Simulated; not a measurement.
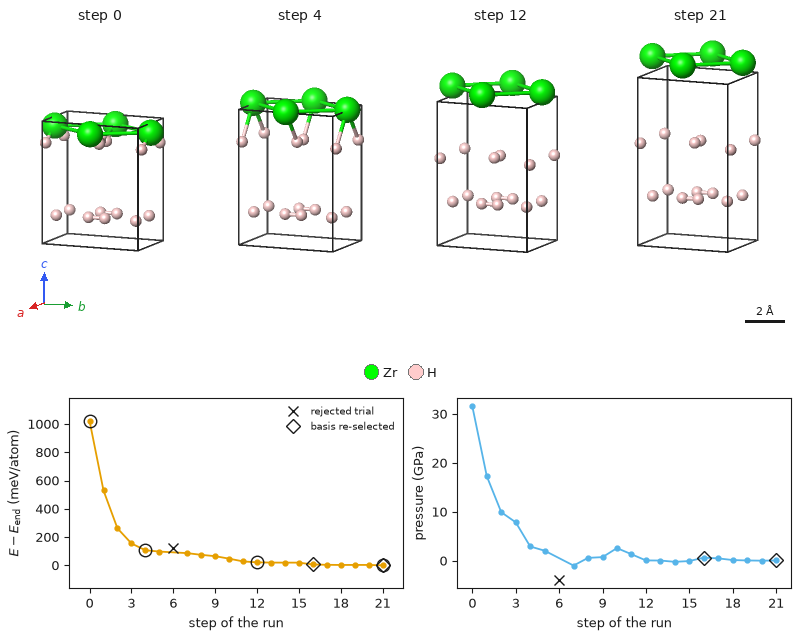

Frames of a relaxation of a crystal of ZrH6 (a generated structure, set up in Cmm2) (coarse preliminary run), marked on the history of the run. The picture is a ball-and-stick view of the conventional cell (2 times the calculation's cell), seen slightly off an axis. Lengths and directions refer to the drawn axes.

Method: DFT PBE, scalar-relativistic, plane waves, PAW. Set-up: plane-wave cutoff 420 eV; k-point mesh 6 × 6 × 4; occupations gaussian; smearing width 0.1 eV; no spin polarisation; cell and atoms relaxed; force threshold 0.04 eV/Å; at most 70 steps.

Q: Describe the path.

A: The largest moves relative to the cell, 1.86 Å, are those of H atoms. Largest moves by element: H 1.86 Å, Zr 1.49 Å. The volume changes by +52.0 %, with a 3.309 → 3.898 Å (+17.8 %), b 5.376 → 5.059 Å (−5.9 %), c 6.400 → 8.777 Å (+37.1 %). Some distances before and after: H–Zr 1.383 → 4.580 Å, H–Zr 2.233 → 4.889 Å, Zr–Zr 3.309 → 3.898 Å, H–H 0.929 → 0.751 Å. Near contacts open: H–Zr (1.38 → 4.58 Å), H–Zr (2.23 → 4.89 Å). The space group stays Cmm2 (No. 35). After 18 accepted moves (21 points after the start) the energy has fallen by 1022 meV per atom. Largest force component: 11 eV/Å at the start, 0.0092 eV/Å at the end. The pressure goes from 31.54 to 0.06 GPa. The line search rejected the trial step at point 6 of the run, counted from 0. At 2 points the geometry stayed and the basis and grid were re-selected for the new cell (energy shift of 13.0 meV per atom at most each time). Cost: 87 s on 1 thread of Intel(R) Xeon(R) Processor @ 2.70GHz, with other jobs on the host, peak memory 0.42 GiB. Energy changes below include the shifts from bases selected anew. From step 0 to 4: the Zr atom moves most (0.59 Å), volume +22.1 %, energy −916 meV per atom. From step 4 to 12: H atoms move most (1.16 Å), volume +7.0 %, energy −85.6 meV per atom. From step 12 to 21: the Zr atom moves most (0.20 Å), volume +16.3 %, energy −21.2 meV per atom.

| step | E − E(0), meV/atom | largest force component, eV/Å | pressure, GPa | volume, Å³/atom | note |
| --- | --- | --- | --- | --- | --- |
| 0 | 0.00 | 10.6114 | 31.54 | 8.132 |  |
| 1 | -492.61 | 5.7997 | 17.27 | 8.604 |  |
| 2 | -760.54 | 2.7273 | 9.92 | 9.154 |  |
| 3 | -867.12 | 1.6687 | 7.86 | 9.494 |  |
| 4 | -915.57 | 0.8447 | 2.92 | 9.933 |  |
| 5 | -924.74 | 0.8792 | 2.06 | 9.847 |  |
| 6 | -901.12 | 1.8527 | -3.89 | 10.479 | rejected |
| 7 | -935.95 | 0.9904 | -0.98 | 10.080 |  |
| 8 | -947.92 | 0.2541 | 0.60 | 10.043 |  |
| 9 | -957.41 | 0.3202 | 0.74 | 10.039 |  |
| 10 | -975.00 | 0.8465 | 2.59 | 10.145 |  |
| 11 | -994.48 | 0.2577 | 1.34 | 10.342 |  |
| 12 | -1001.16 | 0.1624 | 0.07 | 10.631 |  |
| 13 | -1002.74 | 0.0542 | 0.05 | 10.766 |  |
| 14 | -1003.06 | 0.0252 | -0.21 | 10.915 |  |
| 15 | -1003.12 | 0.0223 | -0.06 | 10.910 |  |
| 16 | -1016.11 | 0.0252 | 0.64 | 10.910 | same geometry, new basis |
| 17 | -1018.54 | 0.0751 | 0.49 | 11.409 |  |
| 18 | -1019.60 | 0.0413 | 0.15 | 11.862 |  |
| 19 | -1019.28 | 0.0863 | 0.07 | 12.366 |  |
| 20 | -1019.43 | 0.0119 | 0.02 | 12.362 |  |
| 21 | -1022.35 | 0.0092 | 0.06 | 12.362 | same geometry, new basis |
